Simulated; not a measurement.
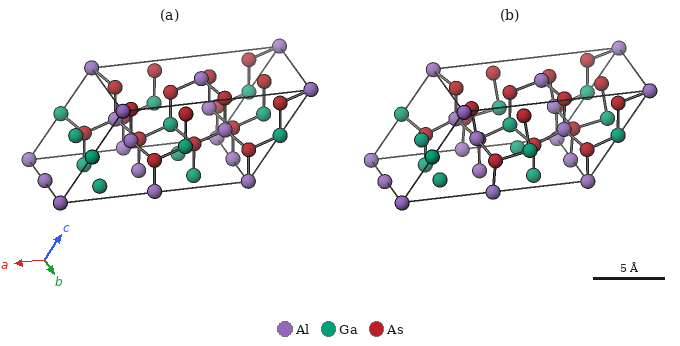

The structure of crystalline Al4Ga4As7 (a generated structure, set up in P1) (coarse preliminary run) before (left) and after (right) a relaxation, at one scale.

The picture is a ball-and-stick view of the larger cell on standard axes (2 times the calculation's cell) (origin shifted), seen from a free direction.

Case: 1 of 8 As atoms taken out at random.

The calculation used DFT r2SCAN, scalar-relativistic, plane waves, PAW.

The input:
```yaml
crystal:
  lattice:
    - [-4.0118111742, 2.3162202614, -6.5502503557]
    - [4.0118111742, 2.3162202614, -6.5502503557]
    - [0.0, -4.6324405227, -6.5502503557]
  atoms:
    - { symbol: Al, position: [0.5008952177, 0.9958560012, 0.5021374986] }
    - { symbol: Al, position: [0.0021005236, 0.5026532022, 0.4972358527] }
    - { symbol: Al, position: [0.5026299432, 0.4950978995, 0.9983050279] }
    - { symbol: Al, position: [0.9993748145, 0.9975121981, 0.9992964464] }
    - { symbol: Ga, position: [0.9994668293, 0.5017979487, 0.9985952037] }
    - { symbol: Ga, position: [0.4976968808, 0.9978830906, 0.0051414766] }
    - { symbol: Ga, position: [0.9977210299, 0.9941100156, 0.4999499448] }
    - { symbol: Ga, position: [0.4932063354, 0.5023167471, 0.5022383905] }
    - { symbol: As, position: [0.3798662836, 0.8718094178, 0.3755023153] }
    - { symbol: As, position: [0.8790833347, 0.3752873054, 0.3721998991] }
    - { symbol: As, position: [0.3763140783, 0.3778656661, 0.8752616168] }
    - { symbol: As, position: [0.8757118947, 0.3696432359, 0.8758712984] }
    - { symbol: As, position: [0.3744563278, 0.870197231, 0.8796505332] }
    - { symbol: As, position: [0.8786881507, 0.8705974102, 0.373506077] }
    - { symbol: As, position: [0.3747522776, 0.3724814765, 0.3734397876] }
  symmetry: { detect: false }
basis:
  ecutwfc: 500
kpoints:
  mp_grid: { grid: [2, 2, 2], shift: [0.5, 0.5, 0.5] }
hamiltonian:
  xc: r2scan
scf:
  occupations: { method: gaussian, width: 0.1 }
  lower_state_search: "off"
output:
  forces: true
  stress: true
  eigenvalues: true
relax:
  adjacent_minimum: "off"
  f_tol: 0.04
  max_steps: 50
  cell: { stress_tol: 0.3 }
```

Command:
```bash
dft run input.yaml --threads 4 --pin off --max-ram 9216MiB --backend cpu --events-out ev --progress --plain --runs-dir out
```

Describe what moved and what it gained.

The largest move relative to the cell is that of Ga7, 0.45 Å roughly along [−2 3 −2]. Largest moves by element: Ga 0.45 Å, Al 0.40 Å, As 0.23 Å. Cell: a 13.895 → 13.761 Å (−1.0 %), b 8.024 → 8.025 Å (0.0 %), c 8.023 → 7.929 Å (−1.2 %), α 90.0° → 89.7°, γ 90.0° → 89.4°. Volume −2.0 %. Near-neighbour distances that change, for instance: Ga5–As10 2.448 → 2.598 Å, Ga7–As14 2.417 → 2.560 Å, Ga6–As11 2.490 → 2.387 Å, Ga7–As10 2.498 → 2.599 Å. Bond angles that change, for instance: Ga5–As10–Ga7 109.9° → 133.9°, Al4–As13–Ga6 109.6° → 89.8°, As10–Ga7–As14 110.8° → 95.9°. The space group (tolerance 0.01 Å) goes from P1 (No. 1) to Cm (No. 8). The energy falls by 27.8 meV per atom in 10 accepted moves (11 points after the start). Largest force component: 0.78 eV/Å at the start, 0.023 eV/Å at the end. The pressure goes from −0.67 to 0.03 GPa. The SCF was repeated once at an unchanged geometry on a basis and grid sized afresh for the cell, which shifted the energy by 0.1 meV per atom at most. The run took 75 s on 4 threads of AMD EPYC 9R45 96-Core Processor (Zen 5) (shared host), peak memory 1.8 GiB.

Limits of the set-up: the k-point mesh may be coarse for a cell with partly filled bands.
